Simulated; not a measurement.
System: SnSe (a slab or sheet, periodic in two directions).

Structure:
```yaml
crystal:
  lattice:
    - [5.47270, 0.00000, 0.00000]
    - [0.00000, 5.47270, 0.00000]
    - [0.00000, 0.00000, 30.00000]
  atoms:
    - { symbol: Sn, position: [0.00000, 0.00000, 0.50000] }
    - { symbol: Sn, position: [0.50000, 0.50000, 0.50000] }
    - { symbol: Se, position: [0.00000, 0.50000, 0.53304] }
    - { symbol: Se, position: [0.50000, 0.00000, 0.46696] }
```

Method: two copies of the given sheet stacked at its own cell, the upper one shifted in fractions of a and b and turned or not by 180 degrees, heights relaxed, the binding energy counts from two free sheets, negative where bound, plane waves with PAW datasets, Γ-centred k mesh. Level: PBE with D3(BJ), no spin polarisation.

- wave cutoff: 420 eV
- k mesh: 8×8×1
- occupations: Gaussian
- smearing width: 0.1 eV
- boundary: isolated

Describe the result: the binding energy of the bilayer in each stacking. The cases: shift (0, 0); shift (0.5, 0.5); shift (0.5, 0).

The lowest is shift (0, 0), at −39.23 meV/Å²; the next, shift (0.5, 0), is 9.18 meV/Å² higher.

```json
{"stacking": "shift (0, 0)", "binding energy of the bilayer (meV/Å²)": "-39.23", "distance between centres (Å)": "3.460"}
{"stacking": "shift (0.5, 0.5)", "binding energy of the bilayer (meV/Å²)": "-5.53", "distance between centres (Å)": "5.677"}
{"stacking": "shift (0.5, 0)", "binding energy of the bilayer (meV/Å²)": "-30.05", "distance between centres (Å)": "3.828"}
```

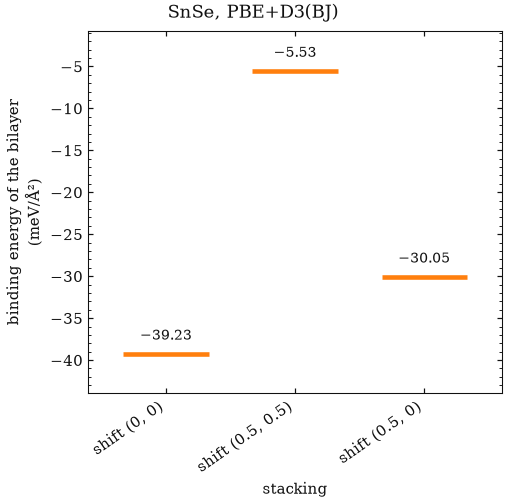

Limits of the calculation: symmetry narrowed by constraints; xc potential rough in thin density.

Wall times: PBE+D3(BJ) cell relaxation (4 atoms), 32 s on 2 threads of AMD EPYC 9R45 (Zen 5); PBE+D3(BJ) relaxation (3 runs, 8 atoms), 4.6 to 14 min each on 2 threads of Intel Xeon 6975P-C (Granite Rapids). Launch command: `dft run input.yaml --threads 2 --pin off --max-ram 5120MiB --backend cpu --events-out ev --progress --plain --runs-dir out`. This isn't a like-for-like benchmark. The hosts were shared, and the program was a development build.
